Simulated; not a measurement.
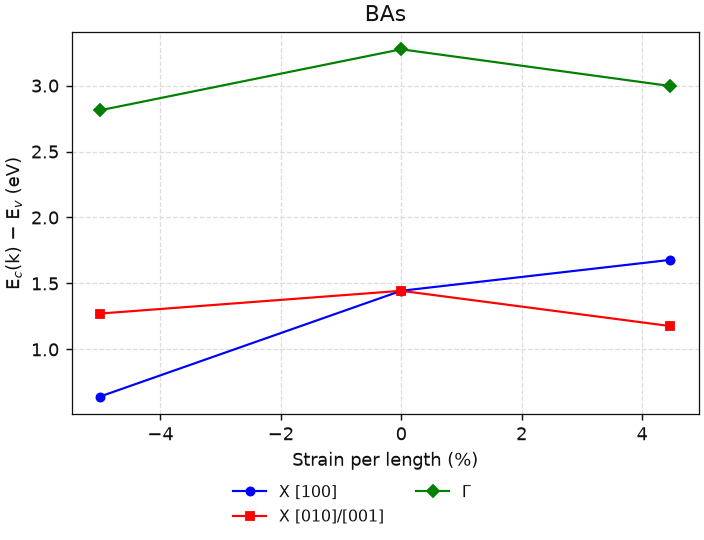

Lowest conduction level at each named k point, counted from the valence-band top at Γ.

System: zincblende BAs, space group F-43m (No. 216), 2 atoms in the primitive cell, relaxed with r2SCAN; unstrained, cubic a = 4.784 Å. The cell is strained along x with the other two lengths held; symmetry fixes the atoms. Points keep the names of the unstrained cell; those that the strain makes unlike carry their directions on the cubic axes x, y, z. PBE, built-in PAW set, no spin polarisation, no spin-orbit coupling, 10×10×10 k mesh, 420 eV cutoff.

### How does the strain split the X points of the conduction band?

Unstrained, the X points are equivalent. At −5 % the lowest conduction level is 0.64 eV at X [100] and 1.27 eV at X [010]/[001] above the valence top, a splitting of 0.63 eV, or 126 meV for each 1 % of strain on average.

The values:
| strain | X [100] (eV) | X [010]/[001] (eV) | Γ (eV) |
| --- | --- | --- | --- |
| −5 % | 0.64 | 1.27 | 2.81 |
| 0 % | 1.44 | 1.44 | 3.28 |
| +4.47 % | 1.68 | 1.18 | 3.00 |

The smallest gap over all k points computed is 0.36, 1.19 and 0.91 eV in turn; it lies up to 0.29 eV under the lowest value plotted. The strain splits the threefold valence top at Γ, and levels count from its highest part. Spin-orbit coupling is left out, which matters for As. LDA, GGA and most meta-GGA functionals understate gaps.

Cost: 3 timed runs behind this (PBE single point; inputs of 2 atoms) took 0.72 to 3.2 s of wall time each, on 2 to 4 threads (processor not recorded). The program was a development build.
